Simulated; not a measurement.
```
V N
1.0
     2.06400   -2.06400    0.00000
     2.06400    2.06400    0.00000
     0.00000    0.00000    4.08672
V N
2 2
Cartesian
  0.0000 0.0000 0.0000
  2.0640 0.0000 2.0434
  2.0640 0.0000 0.0000
  0.0000 0.0000 2.0434
```

Space group I4/mmm; the program warned that a starting moment wasn't kept; spin-polarised, but the moments vanished.

The calculation used DFT, PBE, plane-wave PAW, default files, scalar-relativistic.

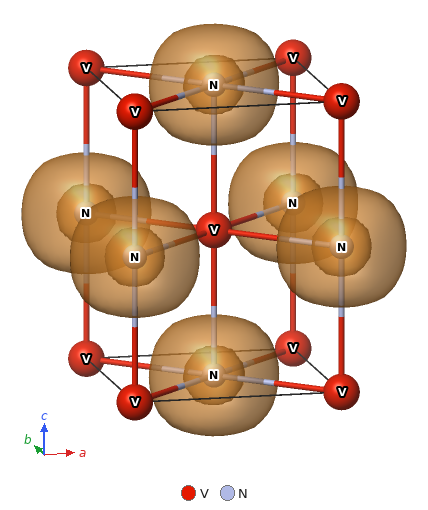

VN. Isosurface of the electron localisation function at 0.65 (orange), seen slightly off an axis. Only the valence region is drawn (cores and ρ < 0.01 e/Å³ removed). Sticks mark near contacts.

**Where are the electrons localised?**

At this value the surface marks out two regions wrapped around N (the valence shell of each), counted in one cell of 4 atoms. Any copies at cell faces, edges or corners count once. Along the contacts the grid gives the following. V–N (2.04 Å): the ELF peaks at about 0.80 in the valence shell of N, 0.6 Å from its nucleus, and is about 0.20 at the midpoint; no shared electron pair shows on this line.

**Does the calculation give a band gap?**

It has no gap at the Fermi level in this calculation; for some compounds with open d or f shells that is a failure of the functional, or of the magnetic order tried, and not a property.

Run time: the run behind this (2 atoms in its input) took 42 s (wall time) on one thread of Intel Xeon Platinum 8259CL (Skylake/Cascade Lake), with a peak memory of 0.64 GiB. Command: `dft run input.yaml --threads 1 --pin off --max-ram 3072MiB --backend cpu --events-out ev --progress --plain --runs-dir out`. The host was shared, so the time is rough. The program was a development build.
